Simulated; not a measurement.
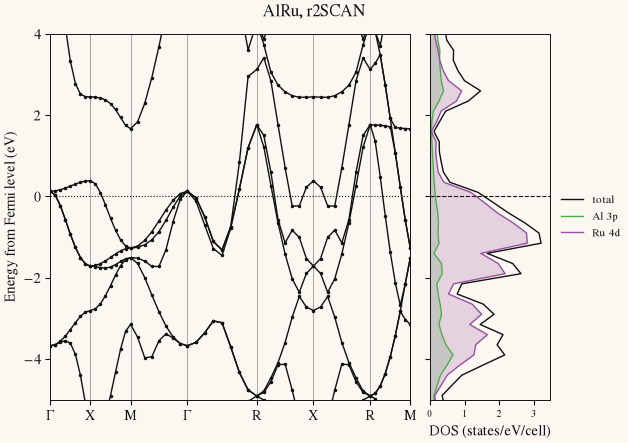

Band structure and density of states. Energies are counted from the Fermi level. The path runs straight from each named point to the next. The partial curves are projected on Löwdin-orthogonalised atomic shells.

Question: What lattice type does the k path imply?

Answer: A simple cubic lattice: the path Γ–X–M–Γ–R–X–R–M runs through the special points of its Brillouin zone.

Calculation on AlRu, space group Pm-3m (No. 221), 2 atoms in the cell, a structure borrowed from another compound.

Computed with an electronic-structure code: DFT with r2SCAN, PAW plane waves, no spin polarisation, 11×11×11 k mesh, Fermi-Dirac smearing of 0.011 eV.

Question: Does this material conduct, going by its bands?

Answer: A metal: 3 bands cross the Fermi level along this path.

Question: Which levels at Γ lie nearest to the Fermi level?

Answer: At Γ the nearest levels lie 3.67 eV below and 0.13 eV above the Fermi level.

Question: What carries the states at the Fermi level?

Answer: By projected weight, the states within 0.3 eV of the Fermi level are Ru 4d (90 %).

The structure was built from a prototype or by substitution, so it need not be a known phase.

Run time: the run behind this (2 atoms in its input) took 10 s of wall time on one thread (processor not recorded). The program was a development build.
